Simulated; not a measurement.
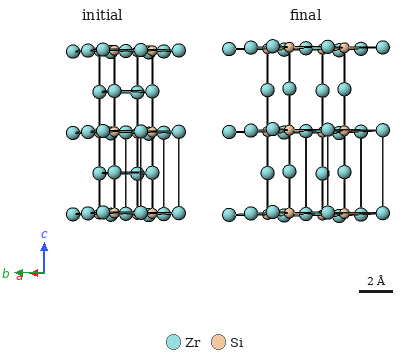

The structure of crystalline Zr2Si (a generated structure, set up in P4/mmm) (coarse preliminary run) before (left) and after (right) a relaxation, at one scale.

A ball-and-stick model of the cell of the calculation, repeated 2 × 2 × 2 with one cell outlined, seen from a free direction.

These are results of DFT PBE, scalar-relativistic, plane waves, PAW, not measurements. Settings: plane-wave cutoff 420 eV; k-point mesh 6 × 6 × 4; occupations gaussian; smearing width 0.1 eV; no spin polarisation; cell and atoms relaxed; force threshold 0.04 eV/Å; at most 70 steps.

Describe what moved and what it gained.

Answer. No atom moves by more than 0.005 Å relative to the cell. The volume changes by +114.9 %, with a = b 2.529 → 3.672 Å (+45.2 %), c 5.050 → 5.144 Å (+1.9 %). Some distances before and after: Zr–Zr 2.529 → 3.672 Å, Si–Si 2.529 → 3.672 Å, Si–Zr 1.788 → 2.597 Å, Zr–Zr 3.094 → 3.655 Å. The space group stays P4/mmm (No. 123). After 11 accepted moves (13 points after the start) the energy has fallen by 9129 meV per atom. All forces vanish by symmetry, so only the cell relaxes. Pressure: 326.90 GPa at the start and −0.19 GPa at the end. At 2 points the geometry stayed and the basis and grid were re-selected for the new cell (energy shift of 220 meV per atom at most each time). Cost: 17 s on 1 thread of Intel(R) Xeon(R) Platinum 8488C (Sapphire Rapids), on a shared host, peak memory 0.48 GiB.

Limits of the set-up: the k-point mesh may be coarse for a cell with partly filled bands.
